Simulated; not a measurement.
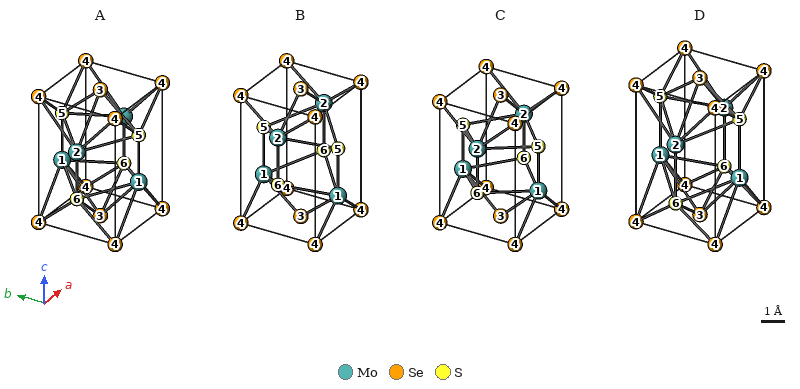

4 geometries from one relaxation of solid MoSeS (built on the LiBeP-129 type type), in shuffled order. A ball-and-stick model of the cell of the calculation, seen from a free direction.

Level of theory: DFT, PBEsol, plane waves, PAW. Settings: plane-wave cutoff 420 eV; k-point mesh 6 × 6 × 4; occupations fermi dirac; smearing width 0.03 eV; no spin polarisation; cell and atoms relaxed; force threshold 0.01 eV/Å; at most 120 steps.

Q: Put them in the order of the run, from the start to the converged end.

A: D, A, C, B. They are steps 0, 2, 5, 12, at +1563 meV per atom, +721 meV per atom, +227 meV per atom relative to the last. The largest moves relative to the cell, 1.09 Å, are those of S5 and S6. S5 goes along −c. Largest moves by element: S 1.09 Å, Mo 0.70 Å. Se stays in place. The drawn cell changes as follows: a = b 4.219 → 3.960 Å (−6.1 %), c 7.010 → 6.543 Å (−6.7 %); the volume changes by −17.7 %. Near-neighbour distances that change, for instance: Mo1–Se3 3.249 → 2.553 Å, Se3–S5 2.603 → 3.197 Å, Mo1–S5 3.014 → 2.422 Å, Mo1–S6 3.130 → 2.941 Å. Bond angles that change, for instance: Mo1–S6–Mo2 72.4° → 107.8°, Mo1–Se3–Mo1 81.0° → 101.7°, Mo1–Se3–Mo2 125.3° → 113.5°. The space group stays P4/nmm (No. 129). After 11 accepted moves (12 points after the start) the energy has fallen by 1563 meV per atom. The largest force component goes from 4 to 0.0034 eV/Å. The pressure goes from −14.11 to 0.02 GPa. The SCF was repeated once at an unchanged geometry on a basis and grid sized afresh for the cell, which shifted the energy by 0.4 meV per atom at most. The run took 46 s on 2 threads of Intel(R) Xeon(R) Platinum 8488C (Sapphire Rapids) (shared host), peak memory 0.56 GiB.
